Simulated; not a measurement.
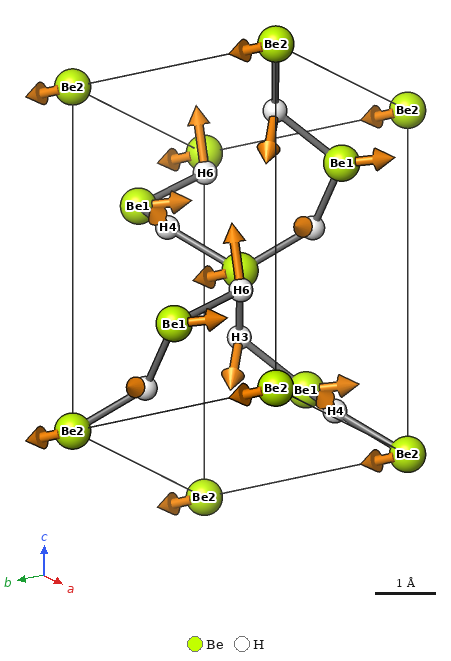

Phonons of crystalline BeH2 (a generated structure), space group I-42d (No. 122), at the zone centre. The optical levels lie at 387 (×2), 501, 515 (×2), 670, 766, 1022, 1240 (×2), 1300, 1941, 1958 (×2), 1972 cm⁻¹. One mode is drawn. Displacements are drawn as orange arrows; their common scale and sign are arbitrary. The picture is a ball-and-stick view of the conventional cell (2 times the calculation's cell), seen from a free direction. Lengths and directions refer to the drawn axes.

Level of theory: DFT PBE, scalar-relativistic, plane waves, PAW. (plane-wave cutoff 420 eV; k-point mesh 8 × 8 × 8; occupations fixed; no spin polarisation)

Frequencies are those without the non-analytic (LO–TO) term.

Which of these frequencies is the drawn mode's?

The level at 515 cm⁻¹. This is the E mode (doubly degenerate; one member of the set is drawn), optical level 3 of 11, counted from below, infrared- and Raman-active by symmetry. It mainly bends the Be–H bonds; the kinetic energy is shared as Be 79 %, H 21 %. Its infrared intensity is 2.3 (D/Å)²/amu for the set.

The PBE phonon run behind this took 7.4 min of wall time on 4 threads of Intel Xeon Platinum 8259CL (Skylake/Cascade Lake), with a peak memory of 0.99 GiB. Launch command: `dft run input.yaml --threads 4 --pin off --max-ram 8192MiB --backend cpu --events-out ev --progress --plain --runs-dir out`. The host was shared, and the program was a development build.
